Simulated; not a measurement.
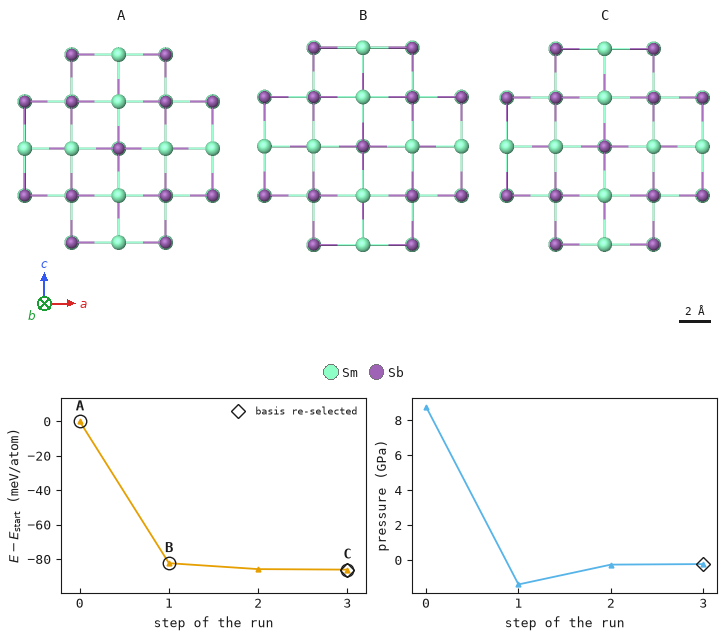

Frames of a relaxation of solid SmSb (a generated structure, set up in Fm-3m) (coarse preliminary run), marked on the history of the run. The picture is a ball-and-stick view of the conventional cell (4 times the calculation's cell), seen along the b axis. Lengths and directions refer to the drawn axes.

These are results of an electronic-structure code, DFT PBE, scalar-relativistic, plane waves, PAW; 4f electrons in the core of a trivalent norm-conserving potential, not measurements.

Input file:
```yaml
crystal:
  lattice:
    - [0.0, 3.03120761, 3.03120761]
    - [3.03120761, 0.0, 3.03120761]
    - [3.03120761, 3.03120761, 0.0]
  atoms:
    - { symbol: Sm, position: [0.0, 0.0, 0.0] }
    - { symbol: Sb, position: [0.5, 0.5, 0.5] }
basis:
  ecutwfc: 690
kpoints:
  mp_grid: { grid: [6, 6, 6] }
hamiltonian:
  xc: pbe
  pseudopotentials:
    kind: paw
    paw: { Sm: "pseudopotentials/pbe/nc/lanthanide_3plus/Sm.nc.paw" }
scf:
  occupations: { method: gaussian, width: 0.1 }
  lower_state_search: "off"
output:
  forces: true
  stress: true
  eigenvalues: true
relax:
  adjacent_minimum: "off"
  f_tol: 0.04
  max_steps: 70
  cell: { stress_tol: 0.4 }
```

Launched with:
```bash
dft run input.yaml --threads 1 --pin off --max-ram 2560MiB --backend cpu --events-out ev --progress --plain --runs-dir out
```

What happens along the run?

Answer. No atom moves by more than 0.005 Å relative to the cell. Cell: a = b = c 6.062 → 6.314 Å (+4.2 %). Volume +13.0 %. Some distances before and after: Sm1–Sb2 3.031 → 3.157 Å. The space group stays Fm-3m (No. 225). After 2 accepted moves (3 points after the start) the energy has fallen by 86.1 meV per atom. All forces vanish by symmetry, so only the cell relaxes. The pressure goes from 8.79 to −0.23 GPa. At 1 point the geometry stayed and the basis and grid were re-selected for the new cell (energy shift of 0.3 meV per atom at most each time). Energy changes below include the shifts from bases selected anew. From step 0 to 1: volume +15.3 %, energy −82.3 meV per atom. From step 1 to 3: volume −2.1 %, energy −3.7 meV per atom.

Cost: the PBE cell relaxation behind this (2 atoms in its input) took 8.8 s (wall time) on one thread of Arm Neoverse V1, with a peak memory of 0.34 GiB. The host was shared, and the program was a development build.
